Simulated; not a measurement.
System: Lu, space group Fm-3m (No. 225), 1 atom in the cell, fcc type.

```xyz
1
Lattice="0.0000 2.4417 2.4417 2.4417 0.0000 2.4417 2.4417 2.4417 0.0000" Properties=species:S:1:pos:R:3 pbc="T T T"
Lu    0.0000    0.0000    0.0000
```

Computed with an electronic-structure code: DFT r2SCAN, scalar-relativistic, plane waves, PAW, no spin polarisation, 16×16×16 k mesh, 600 eV cutoff, Gaussian smearing of 0.05 eV.

What will the band structure look like? The path is Γ–X–U|K–Γ–L–W–X.

A metal: 1 band crosses the Fermi level along this path. Bands cross the Fermi level on Γ–X, K–Γ, L–W and W–X, and not on X–U and Γ–L. At Γ the nearest levels lie 4.93 eV below and 2.53 eV above the Fermi level.

Spin-orbit coupling is left out, which matters for Lu.

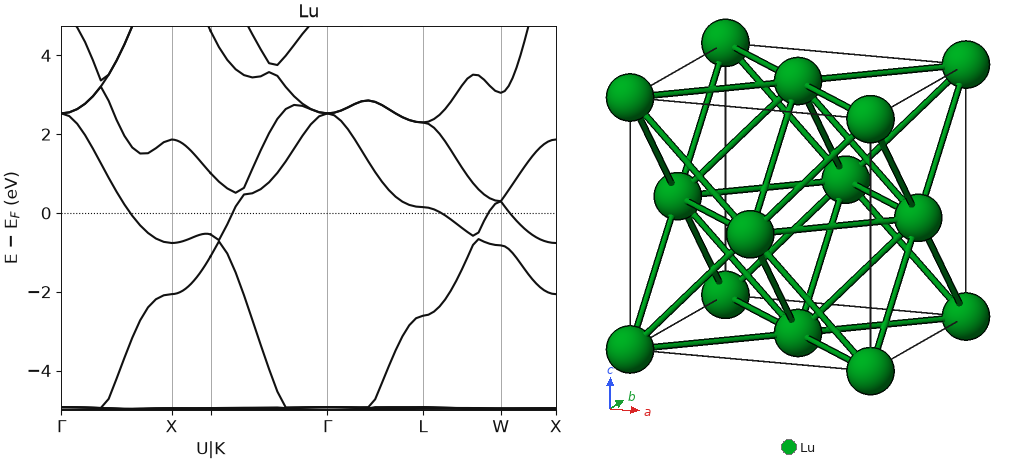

Band structure, beside the structure. Energies are counted from the Fermi level.

The r2SCAN single point behind this took 20 s on 2 threads (processor not recorded). The program was a development build.
